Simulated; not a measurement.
InSe: several calculations on one system

### Relaxation

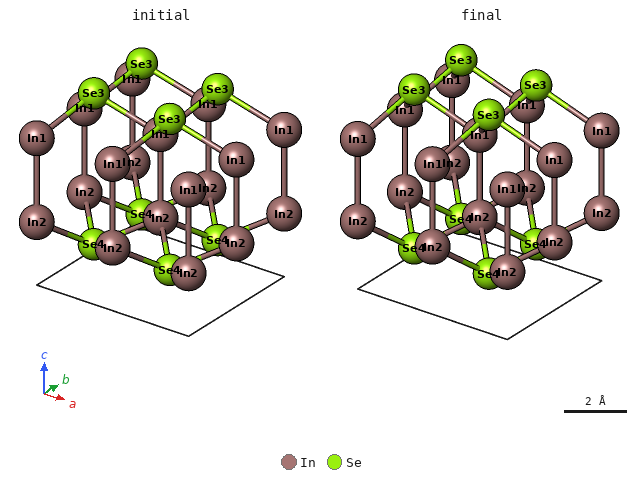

The structure of a slab of composition InSe (coarse preliminary run) before (left) and after (right) a relaxation, at one scale.

Style: ball-and-stick. Shown: the 2 × 2 repeat of the cell, outlined in the plane, without the vacuum, slightly off an axis.

Theory: DFT PBE+D3(BJ), scalar-relativistic, plane waves, PAW. Settings: plane-wave cutoff 420 eV; k-point mesh 6 × 6 × 1; occupations gaussian; smearing width 0.1 eV; no spin polarisation; cell and atoms relaxed; force threshold 0.05 eV/Å; at most 80 steps.

Summarise the run.

Answer. After 4 accepted moves (6 points after the start) the energy has fallen by 0.107 eV per cell of the calculation. Largest force component: 0.9 eV/Å at the start, 0.00083 eV/Å at the end. The line search rejected the trial step at point 1 of the run, counted from 0. The SCF was repeated once at an unchanged geometry on a basis and grid sized afresh for the cell, which shifted the energy by 0.6 meV per cell of the calculation at most. The largest moves relative to the cell and the layer's centre, 0.13 Å, are those of Se3 and Se4. Se3 goes along the normal (+c). Largest moves by element: Se 0.13 Å, In 0.02 Å. In the plane the drawn cell goes a 8.174 → 8.058 Å (−1.4 %), b 8.174 → 8.058 Å (−1.4 %). Some distances before and after: In1–In2 2.840 → 2.794 Å, In1–Se3 2.620 → 2.662 Å. Among the angles between lasting bonds that change: Se3–In1–Se3 102.5° → 98.4°, In1–Se3–In1 102.5° → 98.4°, In2–In1–Se3 115.8° → 119.1°. The run took 64 s on 2 threads of Intel(R) Xeon(R) Platinum 8259CL CPU @ 2.50GHz (Skylake/Cascade Lake) (shared host), peak memory 0.73 GiB.

### Relaxation

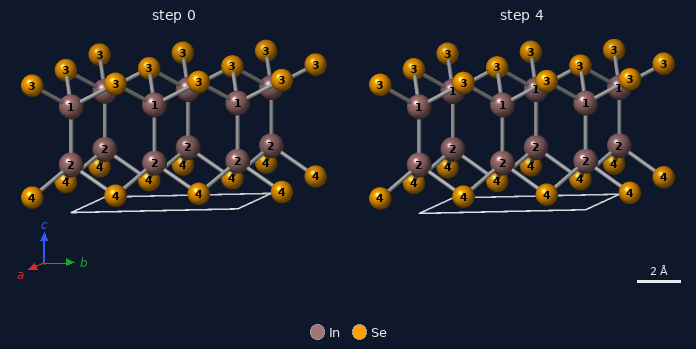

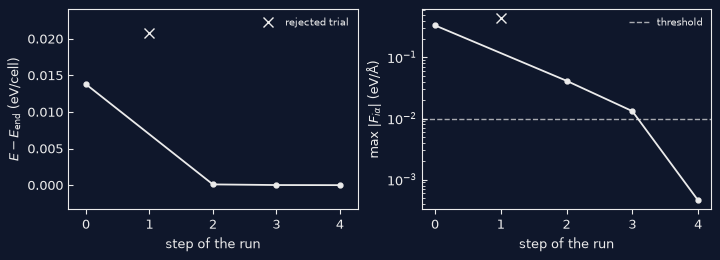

First and last geometry of a relaxation of a slab of composition InSe, with the history of the run. Style: ball-and-stick. Shown: the 1 × 2 repeat of the cell, outlined in the plane, without the vacuum, slightly off an axis.

Case: biaxial strain -0.020, atoms relaxed.

The calculation used DFT PBE+D3(BJ), scalar-relativistic, plane waves, PAW.

Input
```yaml
crystal:
  lattice:
    - [3.9464897186, 0.0, 0.0]
    - [-1.9732448593, 3.417760352, 0.0]
    - [0.0, 0.0, 34.0]
  atoms:
    - { symbol: In, position: [0.0, 0.0, 0.5411060957] }
    - { symbol: In, position: [0.0, 0.0, 0.4588939043] }
    - { symbol: Se, position: [0.3333333333, 0.6666666667, 0.5792118161] }
    - { symbol: Se, position: [0.3333333333, 0.6666666667, 0.4207881839] }
  periodic: [true, true, false]
basis:
  ecutwfc: 420
kpoints:
  mp_grid: { grid: [12, 12, 1] }
  band_path:
    path:
      - [0, 0, 0]
      - [0.5, 0, 0]
      - [0.3333333333333, 0.3333333333333, 0]
      - [0, 0, 0]
    npoints: 8
hamiltonian:
  xc: pbe
  dispersion: d3bj
scf:
  occupations: { method: gaussian, width: 0.02 }
output:
  forces: true
  stress: true
  eigenvalues: true
  write_density: true
  write_potential: true
  elf: true
  volumetric_format: npy
relax:
  adjacent_minimum: "off"
  f_tol: 0.01
  max_steps: 40
```

Run as
```bash
dft run input.yaml --threads 2 --pin off --max-ram 5120MiB --backend cpu --events-out ev --progress --plain --runs-dir out
```

> Read the history and describe the run.

It converged. The largest moves relative to the layer's centre, 0.041 Å, are those of Se3 and Se4. Se3 goes along the normal (+c). By element the largest moves are Se 0.041 Å, In 0.003 Å. The cell stays as it was. Some distances before and after: In1–Se3 2.621 → 2.643 Å, In1–In2 2.795 → 2.789 Å. The energy falls by 13.8 meV per cell of the calculation in 3 accepted moves (4 points after the start). Largest force component: 0.33 eV/Å at the start, 0.00046 eV/Å at the end. The line search rejected the trial step at point 1 of the run, counted from 0. Cost: 120 s on 2 threads of Intel(R) Xeon(R) Platinum 8259CL CPU @ 2.50GHz (Skylake/Cascade Lake), on a shared host, peak memory 0.84 GiB.

| step | E − E(0), meV/atom | largest force component, eV/Å | note |
| --- | --- | --- | --- |
| 0 | 0.00 | 0.3339 |  |
| 1 | 1.75 | 0.4425 | rejected |
| 2 | -3.42 | 0.0414 |  |
| 3 | -3.44 | 0.0132 |  |
| 4 | -3.45 | 0.0005 |  |

### A change

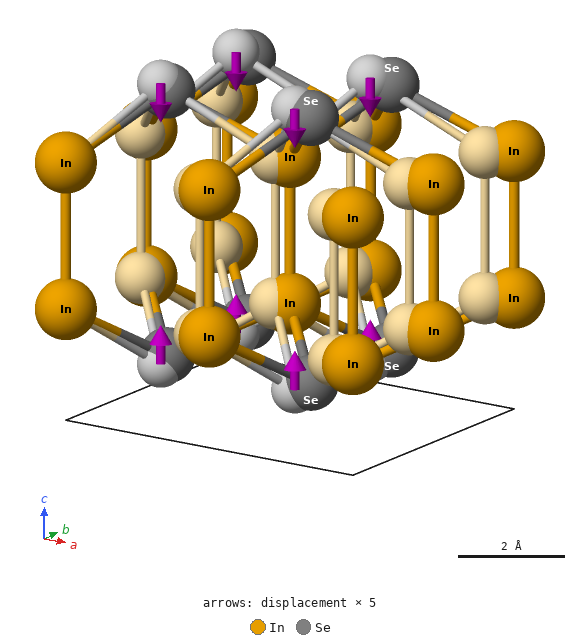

A slab of composition InSe, drawn pale, and a changed version of it, drawn solid. The purple arrows show how the atoms are displaced (without the part that the change of the cell carries along), magnified 5 times. The picture is a ball-and-stick view of the 2 × 2 repeat of the cell, outlined in the plane, without the vacuum, seen slightly off an axis.

The calculation used an electronic-structure code, DFT PBE+D3(BJ), scalar-relativistic, plane waves, PAW. Set-up: plane-wave cutoff 420 eV; k-point mesh 12 × 12 × 1; occupations gaussian; smearing width 0.02 eV; no spin polarisation.

Describe the change and its computed effect.

The sheet is strained in its plane (biaxially) by +7.0 %. The atoms are relaxed. In the plane the drawn cell goes a 8.054 → 8.618 Å (+7.0 %), b 8.054 → 8.618 Å (+7.0 %). The largest moves relative to the cell and the layer's centre, 0.15 Å, are those of Se atoms. Largest moves by element: Se 0.15 Å, In 0.01 Å. Near-neighbour distances before and after: In–Se 2.662 → 2.735 Å, In–In 2.795 → 2.816 Å. The space group stays P-6m2 (No. 187). It costs 61.7 meV per atom.
